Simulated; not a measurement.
## KB$_{9}$N$_{9}$: nudged elastic band (part 2 of 3)

Continued. System: KB$_{9}$N$_{9}$ (slab, 19 atoms in the cell). Method: DFT LDA, scalar-relativistic, plane waves, PAW, spin-polarised; cutoff 420 eV, 2×2×1 k-mesh, Fermi–Dirac smearing of 0.02 eV, collinear spins. It belongs to a series of runs on one base structure; here: band between the two ends.

Geometry of the input (Å; fractional positions):
```
7.5300  0.0000  0.0000
-3.7650  6.5212  0.0000
0.0000  0.0000  12.0000
B  0.0009  0.0017  0.0815
N  0.2232  0.1129  0.0814
B  0.0012  0.3352  0.0812
N  0.2232  0.4463  0.0810
B  0.0010  0.6687  0.0812
N  0.2232  0.7796  0.0811
B  0.3337  0.0015  0.0813
N  0.5566  0.1130  0.0825
B  0.3341  0.3352  0.0813
N  0.5565  0.4463  0.0811
B  0.3343  0.6684  0.0812
N  0.5566  0.7796  0.0811
B  0.6679  0.0015  0.0813
N  0.8899  0.1129  0.0814
B  0.6679  0.3357  0.0805
N  0.8899  0.4463  0.0811
B  0.6678  0.6687  0.0813
N  0.8899  0.7796  0.0812
K  0.5917  0.1894  0.3570
```

Output, continued
```
NEB image 1
Initial density: handed on by an earlier stage of this run
Starting moments: Σ|m| = 0.06 μB on 1 of 19 sites; this step starts from the density that it was given
Initial wavefunctions: those handed on with the density
preconditioner: auto → Resta (q_TF=auto, 1.960 Å⁻¹)  ε∞=2.0  [insulator: Δε(μ)=0.268 eV  Ē_g=13.676 eV  σ=0.020 eV  W_gap=0.66  n_scr=72 (ndim 8)  ℏωp=13.6 eV  f_vac=0.591  D(μ)=8.33/eV (n_scr^D=36)  ε∞_Penn≈2.0  vacuum switching on, ρ_ref=1.4e-2 e/Å³]
spin=Collinear: Resta preconditioning applied to the charge; magnetization (m = ρ↑ − ρ↓) channel mixes plain (no charge-response kernel on spin).
NEB image 2
preconditioner: auto → Resta (q_TF=auto, 1.960 Å⁻¹)  ε∞=2.0  [insulator: Δε(μ)=0.267 eV  Ē_g=13.676 eV  σ=0.020 eV  W_gap=0.65  n_scr=72 (ndim 8)  ℏωp=13.6 eV  f_vac=0.592  D(μ)=8.33/eV (n_scr^D=36)  ε∞_Penn≈2.0  vacuum switching on, ρ_ref=1.4e-2 e/Å³]
spin=Collinear: Resta preconditioning applied to the charge; magnetization (m = ρ↑ − ρ↓) channel mixes plain (no charge-response kernel on spin).
NEB image 3
spin=Collinear: Resta preconditioning applied to the charge; magnetization (m = ρ↑ − ρ↓) channel mixes plain (no charge-response kernel on spin).
NEB image 2
NSCF: frozen V_eff on 4 k-points
NEB image 3
NSCF: frozen V_eff on 4 k-points
NEB image 1
NSCF: frozen V_eff on 4 k-points
the band table was solved once a step of the walk had ended and its energy, with any forces and stress, was formed, with the checks that follow a solve (2292 applications of the Hamiltonian). They found nothing against the state; the energy, forces and stress were not computed again (output.eigenvalues in the input reference)
NEB image 1, as the band closes
preconditioner: auto → Resta (q_TF=auto, 1.960 Å⁻¹)  ε∞=2.0  [insulator: Δε(μ)=0.268 eV  Ē_g=13.677 eV  σ=0.020 eV  W_gap=0.66  n_scr=72 (ndim 8)  ℏωp=13.6 eV  f_vac=0.591  D(μ)=8.33/eV (n_scr^D=36)  ε∞_Penn≈2.0  vacuum switching on, ρ_ref=1.4e-2 e/Å³]
spin=Collinear: Resta preconditioning applied to the charge; magnetization (m = ρ↑ − ρ↓) channel mixes plain (no charge-response kernel on spin).
NEB point 1 about image 1
preconditioner: auto → Resta (q_TF=auto, 1.960 Å⁻¹)  ε∞=2.0  [insulator: Δε(μ)=0.268 eV  Ē_g=13.678 eV  σ=0.020 eV  W_gap=0.66  n_scr=72 (ndim 8)  ℏωp=13.6 eV  f_vac=0.591  D(μ)=8.33/eV (n_scr^D=36)  ε∞_Penn≈2.0  vacuum switching on, ρ_ref=1.4e-2 e/Å³]
spin=Collinear: Resta preconditioning applied to the charge; magnetization (m = ρ↑ − ρ↓) channel mixes plain (no charge-response kernel on spin).
NEB point 2 about image 1
spin=Collinear: Resta preconditioning applied to the charge; magnetization (m = ρ↑ − ρ↓) channel mixes plain (no charge-response kernel on spin).
NEB point 3 about image 1
preconditioner: auto → Resta (q_TF=auto, 1.960 Å⁻¹)  ε∞=2.0  [insulator: Δε(μ)=0.261 eV  Ē_g=13.674 eV  σ=0.020 eV  W_gap=0.64  n_scr=72 (ndim 8)  ℏωp=13.6 eV  f_vac=0.592  D(μ)=8.32/eV (n_scr^D=36)  ε∞_Penn≈2.0  vacuum switching on, ρ_ref=1.4e-2 e/Å³]
spin=Collinear: Resta preconditioning applied to the charge; magnetization (m = ρ↑ − ρ↓) channel mixes plain (no charge-response kernel on spin).
NEB point 4 about image 1
preconditioner: auto → Resta (q_TF=auto, 1.960 Å⁻¹)  ε∞=2.0  [insulator: Δε(μ)=0.258 eV  Ē_g=13.675 eV  σ=0.020 eV  W_gap=0.65  n_scr=72 (ndim 8)  ℏωp=13.6 eV  f_vac=0.592  D(μ)=8.31/eV (n_scr^D=36)  ε∞_Penn≈2.0  vacuum switching on, ρ_ref=1.4e-2 e/Å³]
spin=Collinear: Resta preconditioning applied to the charge; magnetization (m = ρ↑ − ρ↓) channel mixes plain (no charge-response kernel on spin).
NEB point 5 about image 1
preconditioner: auto → Resta (q_TF=auto, 1.960 Å⁻¹)  ε∞=2.0  [insulator: Δε(μ)=0.251 eV  Ē_g=13.669 eV  σ=0.020 eV  W_gap=0.63  n_scr=72 (ndim 8)  ℏωp=13.6 eV  f_vac=0.592  D(μ)=8.26/eV (n_scr^D=36)  ε∞_Penn≈2.0  vacuum switching on, ρ_ref=1.4e-2 e/Å³]
spin=Collinear: Resta preconditioning applied to the charge; magnetization (m = ρ↑ − ρ↓) channel mixes plain (no charge-response kernel on spin).
NEB point 6 about image 1
preconditioner: auto → Resta (q_TF=auto, 1.960 Å⁻¹)  ε∞=2.0  [insulator: Δε(μ)=0.266 eV  Ē_g=13.662 eV  σ=0.020 eV  W_gap=0.66  n_scr=72 (ndim 8)  ℏωp=13.6 eV  f_vac=0.591  D(μ)=8.33/eV (n_scr^D=36)  ε∞_Penn≈2.0  vacuum switching on, ρ_ref=1.4e-2 e/Å³]
spin=Collinear: Resta preconditioning applied to the charge; magnetization (m = ρ↑ − ρ↓) channel mixes plain (no charge-response kernel on spin).
NEB point 7 about image 1
preconditioner: auto → Resta (q_TF=auto, 1.960 Å⁻¹)  ε∞=2.0  [insulator: Δε(μ)=0.265 eV  Ē_g=13.676 eV  σ=0.020 eV  W_gap=0.64  n_scr=72 (ndim 8)  ℏωp=13.6 eV  f_vac=0.592  D(μ)=8.32/eV (n_scr^D=36)  ε∞_Penn≈2.0  vacuum switching on, ρ_ref=1.4e-2 e/Å³]
spin=Collinear: Resta preconditioning applied to the charge; magnetization (m = ρ↑ − ρ↓) channel mixes plain (no charge-response kernel on spin).
NEB point 8 about image 1
preconditioner: auto → Resta (q_TF=auto, 1.960 Å⁻¹)  ε∞=2.0  [insulator: Δε(μ)=0.263 eV  Ē_g=13.676 eV  σ=0.020 eV  W_gap=0.63  n_scr=72 (ndim 8)  ℏωp=13.6 eV  f_vac=0.592  D(μ)=8.31/eV (n_scr^D=36)  ε∞_Penn≈2.0  vacuum switching on, ρ_ref=1.4e-2 e/Å³]
spin=Collinear: Resta preconditioning applied to the charge; magnetization (m = ρ↑ − ρ↓) channel mixes plain (no charge-response kernel on spin).
NEB point 9 about image 1
preconditioner: auto → Resta (q_TF=auto, 1.960 Å⁻¹)  ε∞=2.0  [insulator: Δε(μ)=0.268 eV  Ē_g=13.679 eV  σ=0.020 eV  W_gap=0.66  n_scr=72 (ndim 8)  ℏωp=13.6 eV  f_vac=0.592  D(μ)=8.33/eV (n_scr^D=36)  ε∞_Penn≈2.0  vacuum switching on, ρ_ref=1.4e-2 e/Å³]
spin=Collinear: Resta preconditioning applied to the charge; magnetization (m = ρ↑ − ρ↓) channel mixes plain (no charge-response kernel on spin).
NEB point 10 about image 1
preconditioner: auto → Resta (q_TF=auto, 1.960 Å⁻¹)  ε∞=2.0  [insulator: Δε(μ)=0.266 eV  Ē_g=13.673 eV  σ=0.020 eV  W_gap=0.66  n_scr=72 (ndim 8)  ℏωp=13.6 eV  f_vac=0.592  D(μ)=8.33/eV (n_scr^D=36)  ε∞_Penn≈2.0  vacuum switching on, ρ_ref=1.4e-2 e/Å³]
spin=Collinear: Resta preconditioning applied to the charge; magnetization (m = ρ↑ − ρ↓) channel mixes plain (no charge-response kernel on spin).
NEB point 11 about image 1
preconditioner: auto → Resta (q_TF=auto, 1.960 Å⁻¹)  ε∞=2.0  [insulator: Δε(μ)=0.260 eV  Ē_g=13.669 eV  σ=0.020 eV  W_gap=0.64  n_scr=72 (ndim 8)  ℏωp=13.6 eV  f_vac=0.591  D(μ)=8.32/eV (n_scr^D=36)  ε∞_Penn≈2.0  vacuum switching on, ρ_ref=1.4e-2 e/Å³]
spin=Collinear: Resta preconditioning applied to the charge; magnetization (m = ρ↑ − ρ↓) channel mixes plain (no charge-response kernel on spin).
NEB point 12 about image 1
preconditioner: auto → Resta (q_TF=auto, 1.960 Å⁻¹)  ε∞=2.0  [insulator: Δε(μ)=0.259 eV  Ē_g=13.665 eV  σ=0.020 eV  W_gap=0.64  n_scr=72 (ndim 8)  ℏωp=13.6 eV  f_vac=0.592  D(μ)=8.31/eV (n_scr^D=36)  ε∞_Penn≈2.0  vacuum switching on, ρ_ref=1.4e-2 e/Å³]
spin=Collinear: Resta preconditioning applied to the charge; magnetization (m = ρ↑ − ρ↓) channel mixes plain (no charge-response kernel on spin).
NEB point 13 about image 1
preconditioner: auto → Resta (q_TF=auto, 1.960 Å⁻¹)  ε∞=2.0  [insulator: Δε(μ)=0.263 eV  Ē_g=13.670 eV  σ=0.020 eV  W_gap=0.66  n_scr=72 (ndim 8)  ℏωp=13.6 eV  f_vac=0.591  D(μ)=8.33/eV (n_scr^D=36)  ε∞_Penn≈2.0  vacuum switching on, ρ_ref=1.4e-2 e/Å³]
spin=Collinear: Resta preconditioning applied to the charge; magnetization (m = ρ↑ − ρ↓) channel mixes plain (no charge-response kernel on spin).
NEB point 14 about image 1
preconditioner: auto → Resta (q_TF=auto, 1.960 Å⁻¹)  ε∞=2.0  [insulator: Δε(μ)=0.264 eV  Ē_g=13.671 eV  σ=0.020 eV  W_gap=0.65  n_scr=72 (ndim 8)  ℏωp=13.6 eV  f_vac=0.591  D(μ)=8.33/eV (n_scr^D=36)  ε∞_Penn≈2.0  vacuum switching on, ρ_ref=1.4e-2 e/Å³]
spin=Collinear: Resta preconditioning applied to the charge; magnetization (m = ρ↑ − ρ↓) channel mixes plain (no charge-response kernel on spin).
NEB point 15 about image 1
preconditioner: auto → Resta (q_TF=auto, 1.960 Å⁻¹)  ε∞=2.0  [insulator: Δε(μ)=0.266 eV  Ē_g=13.676 eV  σ=0.020 eV  W_gap=0.65  n_scr=72 (ndim 8)  ℏωp=13.6 eV  f_vac=0.592  D(μ)=8.33/eV (n_scr^D=36)  ε∞_Penn≈2.0  vacuum switching on, ρ_ref=1.4e-2 e/Å³]
spin=Collinear: Resta preconditioning applied to the charge; magnetization (m = ρ↑ − ρ↓) channel mixes plain (no charge-response kernel on spin).
NEB point 16 about image 1
preconditioner: auto → Resta (q_TF=auto, 1.960 Å⁻¹)  ε∞=2.0  [insulator: Δε(μ)=0.260 eV  Ē_g=13.677 eV  σ=0.020 eV  W_gap=0.64  n_scr=72 (ndim 8)  ℏωp=13.6 eV  f_vac=0.591  D(μ)=8.29/eV (n_scr^D=36)  ε∞_Penn≈2.0  vacuum switching on, ρ_ref=1.4e-2 e/Å³]
spin=Collinear: Resta preconditioning applied to the charge; magnetization (m = ρ↑ − ρ↓) channel mixes plain (no charge-response kernel on spin).
NEB point 17 about image 1
preconditioner: auto → Resta (q_TF=auto, 1.960 Å⁻¹)  ε∞=2.0  [insulator: Δε(μ)=0.260 eV  Ē_g=13.672 eV  σ=0.020 eV  W_gap=0.64  n_scr=72 (ndim 8)  ℏωp=13.6 eV  f_vac=0.591  D(μ)=8.31/eV (n_scr^D=36)  ε∞_Penn≈2.0  vacuum switching on, ρ_ref=1.4e-2 e/Å³]
spin=Collinear: Resta preconditioning applied to the charge; magnetization (m = ρ↑ − ρ↓) channel mixes plain (no charge-response kernel on spin).
NEB point 18 about image 1
preconditioner: auto → Resta (q_TF=auto, 1.960 Å⁻¹)  ε∞=2.0  [insulator: Δε(μ)=0.267 eV  Ē_g=13.675 eV  σ=0.020 eV  W_gap=0.65  n_scr=72 (ndim 8)  ℏωp=13.6 eV  f_vac=0.591  D(μ)=8.33/eV (n_scr^D=36)  ε∞_Penn≈2.0  vacuum switching on, ρ_ref=1.4e-2 e/Å³]
spin=Collinear: Resta preconditioning applied to the charge; magnetization (m = ρ↑ − ρ↓) channel mixes plain (no charge-response kernel on spin).
NEB point 19 about image 1
preconditioner: auto → Resta (q_TF=auto, 1.960 Å⁻¹)  ε∞=2.0  [insulator: Δε(μ)=0.265 eV  Ē_g=13.679 eV  σ=0.020 eV  W_gap=0.65  n_scr=72 (ndim 8)  ℏωp=13.6 eV  f_vac=0.591  D(μ)=8.32/eV (n_scr^D=36)  ε∞_Penn≈2.0  vacuum switching on, ρ_ref=1.4e-2 e/Å³]
spin=Collinear: Resta preconditioning applied to the charge; magnetization (m = ρ↑ − ρ↓) channel mixes plain (no charge-response kernel on spin).
NEB point 20 about image 1
preconditioner: auto → Resta (q_TF=auto, 1.960 Å⁻¹)  ε∞=2.0  [insulator: Δε(μ)=0.263 eV  Ē_g=13.674 eV  σ=0.020 eV  W_gap=0.65  n_scr=72 (ndim 8)  ℏωp=13.6 eV  f_vac=0.591  D(μ)=8.33/eV (n_scr^D=36)  ε∞_Penn≈2.0  vacuum switching on, ρ_ref=1.4e-2 e/Å³]
spin=Collinear: Resta preconditioning applied to the charge; magnetization (m = ρ↑ − ρ↓) channel mixes plain (no charge-response kernel on spin).
NEB point between images 0 and 1
preconditioner: auto → Resta (q_TF=auto, 1.960 Å⁻¹)  ε∞=2.0  [insulator: Δε(μ)=0.265 eV  Ē_g=13.677 eV  σ=0.020 eV  W_gap=0.66  n_scr=72 (ndim 8)  ℏωp=13.6 eV  f_vac=0.591  D(μ)=8.33/eV (n_scr^D=36)  ε∞_Penn≈2.0  vacuum switching on, ρ_ref=1.4e-2 e/Å³]
spin=Collinear: Resta preconditioning applied to the charge; magnetization (m = ρ↑ − ρ↓) channel mixes plain (no charge-response kernel on spin).
NEB point between images 1 and 2
preconditioner: auto → Resta (q_TF=auto, 1.960 Å⁻¹)  ε∞=2.0  [insulator: Δε(μ)=0.264 eV  Ē_g=13.677 eV  σ=0.020 eV  W_gap=0.66  n_scr=72 (ndim 8)  ℏωp=13.6 eV  f_vac=0.591  D(μ)=8.33/eV (n_scr^D=36)  ε∞_Penn≈2.0  vacuum switching on, ρ_ref=1.4e-2 e/Å³]
spin=Collinear: Resta preconditioning applied to the charge; magnetization (m = ρ↑ − ρ↓) channel mixes plain (no charge-response kernel on spin).
NEB point between images 2 and 3
preconditioner: auto → Resta (q_TF=auto, 1.960 Å⁻¹)  ε∞=2.0  [insulator: Δε(μ)=0.264 eV  Ē_g=13.678 eV  σ=0.020 eV  W_gap=0.66  n_scr=72 (ndim 8)  ℏωp=13.6 eV  f_vac=0.591  D(μ)=8.33/eV (n_scr^D=36)  ε∞_Penn≈2.0  vacuum switching on, ρ_ref=1.4e-2 e/Å³]
spin=Collinear: Resta preconditioning applied to the charge; magnetization (m = ρ↑ − ρ↓) channel mixes plain (no charge-response kernel on spin).
NEB point between images 3 and 4
spin=Collinear: Resta preconditioning applied to the charge; magnetization (m = ρ↑ − ρ↓) channel mixes plain (no charge-response kernel on spin).
NEB point between images 0 and 1
preconditioner: auto → Resta (q_TF=auto, 1.960 Å⁻¹)  ε∞=2.0  [insulator: Δε(μ)=0.260 eV  Ē_g=13.677 eV  σ=0.020 eV  W_gap=0.66  n_scr=72 (ndim 8)  ℏωp=13.6 eV  f_vac=0.590  D(μ)=8.33/eV (n_scr^D=36)  ε∞_Penn≈2.0  vacuum switching on, ρ_ref=1.4e-2 e/Å³]
spin=Collinear: Resta preconditioning applied to the charge; magnetization (m = ρ↑ − ρ↓) channel mixes plain (no charge-response kernel on spin).
NEB point between images 0 and 1
preconditioner: auto → Resta (q_TF=auto, 1.960 Å⁻¹)  ε∞=2.0  [insulator: Δε(μ)=0.267 eV  Ē_g=13.677 eV  σ=0.020 eV  W_gap=0.66  n_scr=72 (ndim 8)  ℏωp=13.6 eV  f_vac=0.591  D(μ)=8.33/eV (n_scr^D=36)  ε∞_Penn≈2.0  vacuum switching on, ρ_ref=1.4e-2 e/Å³]
spin=Collinear: Resta preconditioning applied to the charge; magnetization (m = ρ↑ − ρ↓) channel mixes plain (no charge-response kernel on spin).
NEB point between images 1 and 2
spin=Collinear: Resta preconditioning applied to the charge; magnetization (m = ρ↑ − ρ↓) channel mixes plain (no charge-response kernel on spin).
NEB point between images 1 and 2
preconditioner: auto → Resta (q_TF=auto, 1.960 Å⁻¹)  ε∞=2.0  [insulator: Δε(μ)=0.259 eV  Ē_g=13.678 eV  σ=0.020 eV  W_gap=0.66  n_scr=72 (ndim 8)  ℏωp=13.6 eV  f_vac=0.591  D(μ)=8.33/eV (n_scr^D=36)  ε∞_Penn≈2.0  vacuum switching on, ρ_ref=1.4e-2 e/Å³]
spin=Collinear: Resta preconditioning applied to the charge; magnetization (m = ρ↑ − ρ↓) channel mixes plain (no charge-response kernel on spin).
NEB point between images 2 and 3
preconditioner: auto → Resta (q_TF=auto, 1.960 Å⁻¹)  ε∞=2.0  [insulator: Δε(μ)=0.266 eV  Ē_g=13.678 eV  σ=0.020 eV  W_gap=0.66  n_scr=72 (ndim 8)  ℏωp=13.6 eV  f_vac=0.591  D(μ)=8.33/eV (n_scr^D=36)  ε∞_Penn≈2.0  vacuum switching on, ρ_ref=1.4e-2 e/Å³]
spin=Collinear: Resta preconditioning applied to the charge; magnetization (m = ρ↑ − ρ↓) channel mixes plain (no charge-response kernel on spin).
NEB point between images 2 and 3
spin=Collinear: Resta preconditioning applied to the charge; magnetization (m = ρ↑ − ρ↓) channel mixes plain (no charge-response kernel on spin).
NEB point between images 3 and 4
spin=Collinear: Resta preconditioning applied to the charge; magnetization (m = ρ↑ − ρ↓) channel mixes plain (no charge-response kernel on spin).
NEB point between images 3 and 4
preconditioner: auto → Resta (q_TF=auto, 1.960 Å⁻¹)  ε∞=2.0  [insulator: Δε(μ)=0.259 eV  Ē_g=13.677 eV  σ=0.020 eV  W_gap=0.66  n_scr=72 (ndim 8)  ℏωp=13.6 eV  f_vac=0.591  D(μ)=8.33/eV (n_scr^D=36)  ε∞_Penn≈2.0  vacuum switching on, ρ_ref=1.4e-2 e/Å³]
spin=Collinear: Resta preconditioning applied to the charge; magnetization (m = ρ↑ − ρ↓) channel mixes plain (no charge-response kernel on spin).
NEB iter   2: max|band force component| = 3.660e-2 eV/Å  barrier→ = -0.0010 eV  barrier← = -0.0010 eV  CI = image 1  CI's point: of a kind that is not told: the force calls were inconclusive, a negative curvature could not be distinguished from the path's own, the only one lies far off the path, or fixed occupations may fill a level only in part  Δτ_max = 0.0000 Å  (301 SCF iters)
  M     (μB):  +0.5000  +0.5000  +0.5000  +0.5000  +0.5000
  M_abs (μB):   0.5051   0.5050   0.5050   0.5050   0.5051
```

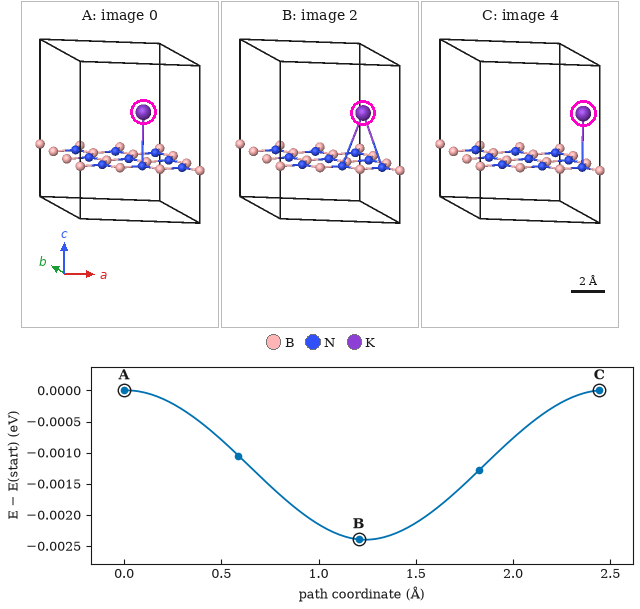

Figure 1. Images of the last band (counted from 0; ball-and-stick, simulation cell, with the vacuum cut short, seen slightly off an axis), with the moving atom and its periodic copies ringed, above the energy along the path; the line is a cubic interpolation that uses the forces. No image lies above both ends; the end is 0.000 eV below the start. The path is 2.44 Å long, and K19 moves most (2.51 Å). The band converged in 2 iterations.

```
Magnetization: 0.5000 μB (40.7500 up, 40.2500 down)
Absolute magnetization: 0.5050 μB (∫|ρ↑−ρ↓|, with the PAW one-centre terms)
Spin contamination: 0.0007 ħ² per cell (⟨S²⟩ above its minimum at these occupations)
Per-site moments (μB) at R_I (Å): [(2.6541282771046577e-5, 0.5972735472427425), (0.00011140304189836335, 0.5971750913851477), (2.981587179776581e-6, 0.5970656466444605), (0.0002517995849057983, 0.5970656466444605), (2.3978167265793945e-5, 0.5973215069714563), (0.00011867357544225119, 0.5969890013814108), (3.2319113210945345e-5, 0.5969890013814108), (0.001716471232137309, 0.5987601929721164), (-2.7391313418235327e-5, 0.597473670033069), (0.00042783643593860354, 0.5969240137744433), (-2.9938629237826253e-5, 0.5976537921266126), (0.00034100984085235896, 0.596796907058648), (3.895292947688974e-5, 0.596796907058648), (0.0005947188021346502, 0.5975808952598467), (5.040705285416732e-5, 0.5969240137744433), (0.000738309442741427, 0.597447926465234), (-1.9142524819544073e-5, 0.5974687688050276), (-3.149419300500711e-5, 0.5972735472427425), (0.06082141057310174, 1.3935599430782688)]
Free energy (F): -6232.056286 eV
Harris-Foulkes:  -6232.056286 eV  (|F-HF|=9.19e-10)
Internal energy: -6232.046739 eV  (E = F + TS)
E sigma→0 (E₀):  -6232.051512 eV
Entropy (-TS):   -0.009548 eV (-0.503 meV/atom)
Fermi energy:    1.224577 eV
--- Per-component energies (eV) ---
  E_band       = -864.945613
  E_kinetic    = 1892.116743
  E_local      = -16668.068812  (includes V_loc(G=0)·N_el)
  E_nonlocal   = 553.495194
  E_hartree    = 7392.856675
  E_xc         = -947.478143
  E_vxc        = -1178.949561  (∫ρ·V_xc dr)
  E_paw        = -2467.813721  (= ΣΔE_a)
  E_vpaw       = -249.251909  (= ΣTr[D̂ρ^β])
  E_aug_tail   = 0.000847  (compensation charges beyond the density's cutoff)
  E_ewald      = 4011.454075
  E_core_change = 1.390405  (= ΣΔE_core)
  E_smearing   = -0.009548  (= −TS)
  E_closure    = 0.000000  (closes the sum)
  Σ components = -6232.056286   (vs F -6232.056286, Δ=0.00e0)
```

Timing: the LDA path search behind this (19 atoms in its input) took 6.2 min of wall time on 2 threads of Arm Neoverse V1, with a peak memory of 1.8 GiB. Launch command: `dft run input.yaml --threads 2 --pin off --max-ram 5120MiB --backend cpu --events-out ev --progress --plain --runs-dir out`. The host was shared with other jobs. The program was a development build.
